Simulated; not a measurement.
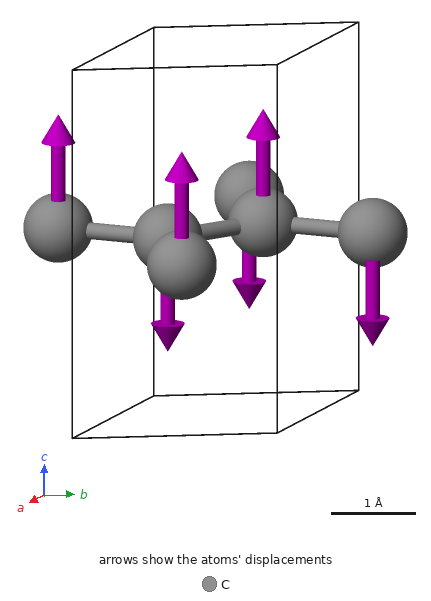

One vibrational mode of solid C (a generated structure) at the zone centre. Displacements are drawn as purple arrows; their common scale and sign are arbitrary. The picture is a ball-and-stick view of the cell of the calculation, seen slightly off an axis.

Computed with DFT PBE, scalar-relativistic, plane waves, PAW.

Input
```yaml
crystal:
  lattice:
    - [2.4665073672, 0.0, 0.0]
    - [-1.2332536836, 2.1360580386, 0.0]
    - [0.0, 0.0, 4.5187044161]
  atoms:
    - { symbol: C, position: [0.3333333333, 0.6666666667, 0.5] }
    - { symbol: C, position: [0.6666666667, 0.3333333333, 0.5] }
basis:
  ecutwfc: 420
kpoints:
  mp_grid: { grid: [24, 24, 12] }
hamiltonian:
  xc: pbe
scf:
  occupations: { method: fermi_dirac, width: 0.15 }
output:
  eigenvalues: true
phonons:
  method: dfpt
  eigenvectors: true
```

Command:
```bash
dft run input.yaml --threads 1 --pin off --max-ram 2560MiB --backend cpu --events-out ev --progress --plain --runs-dir out
```

The frequencies depend somewhat on the k-mesh and the smearing.

### What mode is this, and where does it lie in the spectrum?

This is the B₁g mode at 872 cm⁻¹, the lowest optical level, silent by symmetry (neither infrared- nor Raman-active). All motion is along c; atoms of one kind move against one another, with no net shift of their sublattice; the C–C bond lengths don't change to first order, so for these it is a bending, tilting or sliding motion.

Limits of the set-up: without a dispersion correction the spacing of layers or molecules that only dispersion holds together is unreliable.

Run time: the PBE phonon run behind this took 83 s of wall time on one thread of Intel Xeon at 2.5 GHz (Skylake/Cascade Lake), with a peak memory of 0.84 GiB. The host was shared, so the time is rough. The program was a development build.
